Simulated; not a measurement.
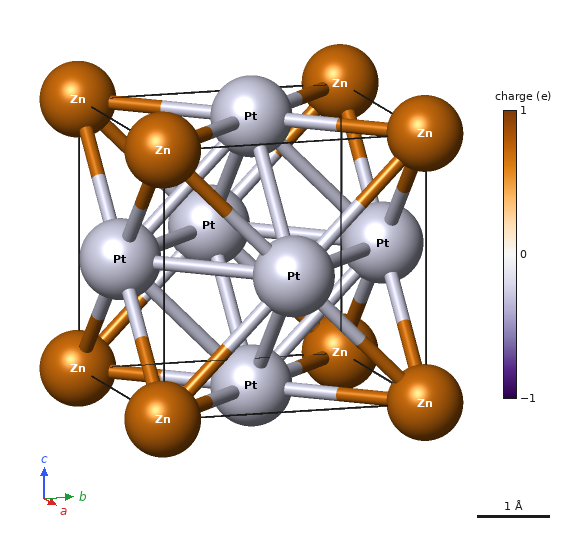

Structure drawing (ball-and-stick), viewed slightly off an axis. Lines trace the edges of the simulation cell. The atoms of this ZnPt₃ cell are coloured by their Bader charge.

Method used: DFT, PAW plane waves, LDA, spin-orbit. It ran with plane-wave cutoff 420 eV, a 5×5×5 k-point grid, Fermi-Dirac smearing of 0.022 eV, no moments seeded, so the run stays non-magnetic, spinor wavefunctions.

Question: What do the colours say about charge transfer?

Answer: Most positive: Zn; most negative: Pt. Charges: about Zn +0.7 e; Pt -0.2 e.

Its origin is a generated cell, made by putting these elements into a known structure type (the compound may or may not exist in this form), with the atoms shaken. Atoms and cell were optimised with DFT, PAW plane waves, LDA, spin-orbit.

Cost: the run behind this (4 atoms in its input) took 6 min of wall time on 2 threads of Arm Neoverse V1, with a peak memory of 0.92 GiB. The host was shared, so the time is rough. The program was a development build.
